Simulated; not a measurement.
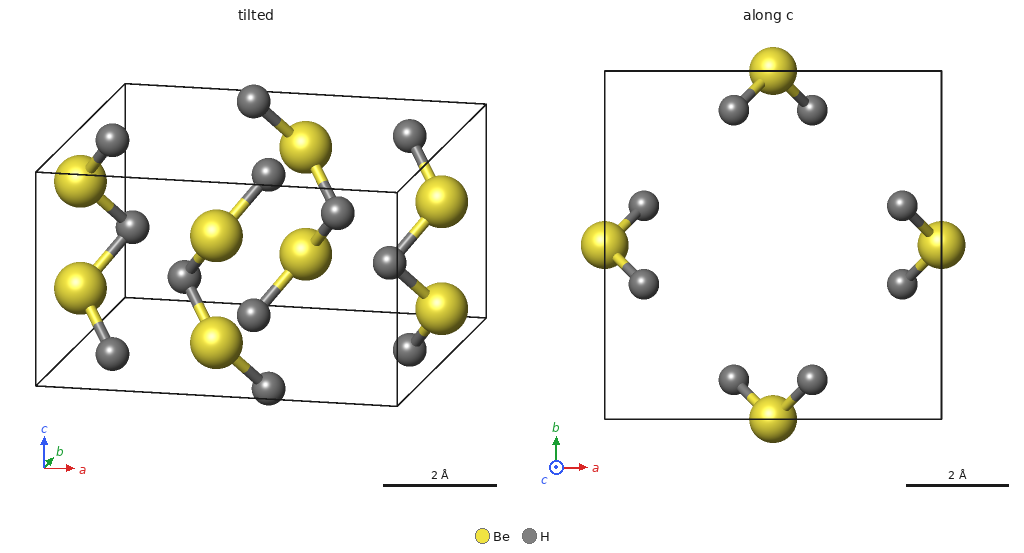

The crystal in a ball-and-stick representation, seen slightly off an axis and along the c axis. The conventional unit cell is drawn as a box. Cell: a = 6.61 Å, b = 6.83 Å, c = 3.92 Å, α = 90.00°, β = 90.00°, γ = 90.00°.

Provenance: a structure type filled with these elements by a generator (whether the compound takes this form wasn't checked). Earlier steps of the study, as a rule a relaxation of our own, may have changed the cell and positions, so they can lie some per cent off the listed ones. It was run through an electronic-structure code as a DFT input.

What is this?

Answer. The formula is BeH₂. It takes space group Ibam (No. 72) on a body-centred orthorhombic lattice. Cell content 4 Be, 8 H; Z = 4. Each Be atom has four H in a distorted tetrahedral arrangement at about 1.5 Å around it. The neighbours of H are two Be in a bent arrangement at about 1.5 Å. Some metal-metal contacts may not be counted. The bonds build BeH2 chains along [001].

Run with an electronic-structure code, DFT PBE, scalar-relativistic, plane waves, PAW and these settings: a 420 eV plane-wave basis, k-points about 0.23 Å⁻¹ apart, Gaussian smearing of 0.02 eV, no spin polarisation.

What is the band gap, if any?

Answer. An insulator at this level, with a gap of 5.52 eV, indirect.

State the Bader charges by element.

Answer. Be +1.61 e; H -0.81 e.

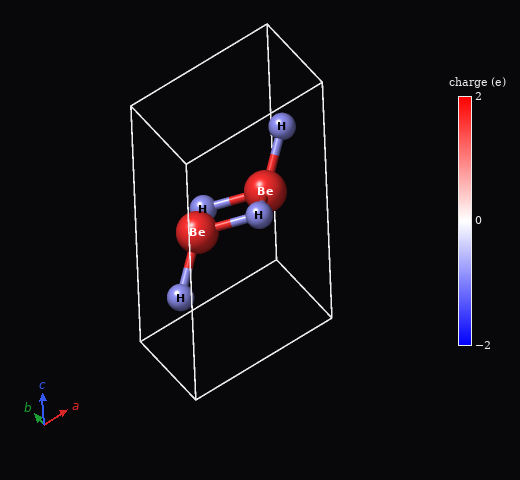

The atoms coloured by those charges. The run's cell of 6 atoms is drawn in a reduced setting, so axes and origin can differ from the first picture.

Are forces and stress small enough to call this relaxed?

Answer. Yes. All forces vanish to within 0.01 eV/Å. The pressure is 0.0 GPa, close to zero.

Run time: the PBE single point behind this (6 atoms in its input) took 2.2 min on one thread of Arm Neoverse N1, with a peak memory of 0.5 GiB. Command: `dft run input.yaml --threads 1 --pin off --max-ram 2560MiB --backend cpu --events-out ev --progress --plain --runs-dir out`. The host was shared with other jobs. The program was a development build.
